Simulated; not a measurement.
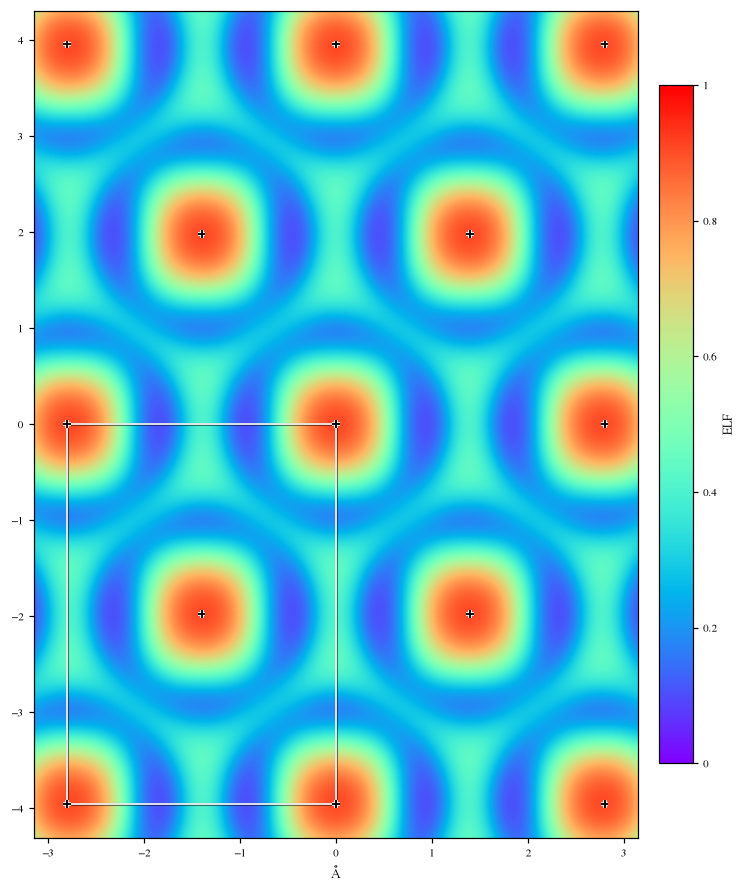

The electron localisation function on a plane through atoms (crosses mark nuclei in the plane).

Computed with DFT, r2SCAN, plane waves (500 eV) with PAW, scalar-relativistic.

Candidates:
A. Ba, a = 6.69 Å, b = 6.69 Å, c = 6.69 Å, α = 90.00°, β = 90.00°, γ = 90.00°. Space group Fm-3m; set up as Ba, fcc; a generated structure, not necessarily the stable one; changed on purpose from its base cell (volume × 1.12).
B. Mn, a = 2.80 Å, b = 2.80 Å, c = 2.80 Å, α = 90.00°, β = 90.00°, γ = 90.00°. Space group Im-3m; set up as Mn, bcc; a generated structure, not necessarily the stable one; changed on purpose from its base cell (volume × 1.04); computed pressure about −11 GPa in this cell; computed without spin polarisation.

Which candidate gave the map?

Answer. Candidate B: Mn on the (11̄0) plane of the conventional cell, which holds Mn. Mn–Mn (2.42 Å): the ELF is about 0.30 at the midpoint (no localised pair shows between them).

Time and hardware: of two timed runs behind this (r2SCAN equation of state), the shorter took 11 s of wall time and the longer 12 s, on one thread of Intel Xeon Platinum 8259CL (Skylake/Cascade Lake). The hosts were shared, and the program was a development build.
